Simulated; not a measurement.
Consider this structure.

```cif
data_structure
_symmetry_space_group_name_H-M 'P 1'
_symmetry_Int_Tables_number 1
_cell_length_a 4.9196
_cell_length_b 4.9196
_cell_length_c 4.9196
_cell_angle_alpha 90.000
_cell_angle_beta 90.000
_cell_angle_gamma 90.000
_cell_volume 119.07
loop_
_atom_site_label
_atom_site_type_symbol
_atom_site_fract_x
_atom_site_fract_y
_atom_site_fract_z
_atom_site_occupancy
Th1 Th 0.00000 0.00000 0.00000 1
Pb1 Pb 0.00000 0.50000 0.50000 1
Pb2 Pb 0.50000 0.50000 0.00000 1
Pb3 Pb 0.50000 0.00000 0.50000 1
```

Interpret the file: composition, symmetry and coordination.

Answer. This is ThPb$_{3}$. The symmetry is that of Pm-3m (No. 221), on a primitive cubic lattice. Type of structure: Cu₃Au (L1₂) type. Counting shared atoms by their share gives 1 Th, 3 Pb, or 4 atoms. About every Th there are twelve Pb in a cuboctahedral arrangement at 3.48 Å. Each Pb atom is coordinated by eight Pb and four Th in a cuboctahedral arrangement (3.48 Å to Pb, 3.48 Å to Th). The bonds build a three-dimensional framework.

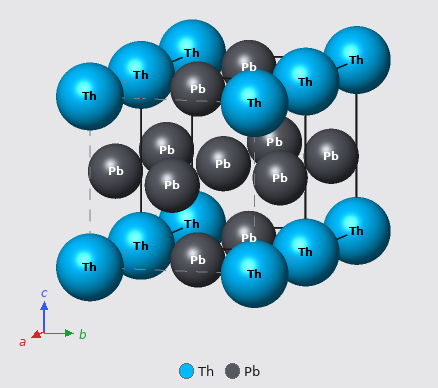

This spheres-only model is shown slightly off an axis. The drawing covers 2×1×1 cells, and the solid lines enclose one conventional unit cell. Colours: thorium blue, lead dark grey.

It goes back to a structure type known for this compound. Earlier steps of the study may have refined or changed the cell and positions. It was run through an electronic-structure code as a DFT input.

Cost: the PBE single point behind this (16 atoms in its input) needed 2.5 s of wall time on 8 threads of Intel Xeon 6975P-C (Granite Rapids), with a peak memory of 2.1 GiB. Command: `dft run input.yaml --threads 8 --pin off --max-ram 12288MiB --backend cpu --events-out ev --progress --plain --runs-dir out`. The host was shared, and the program was a development build.
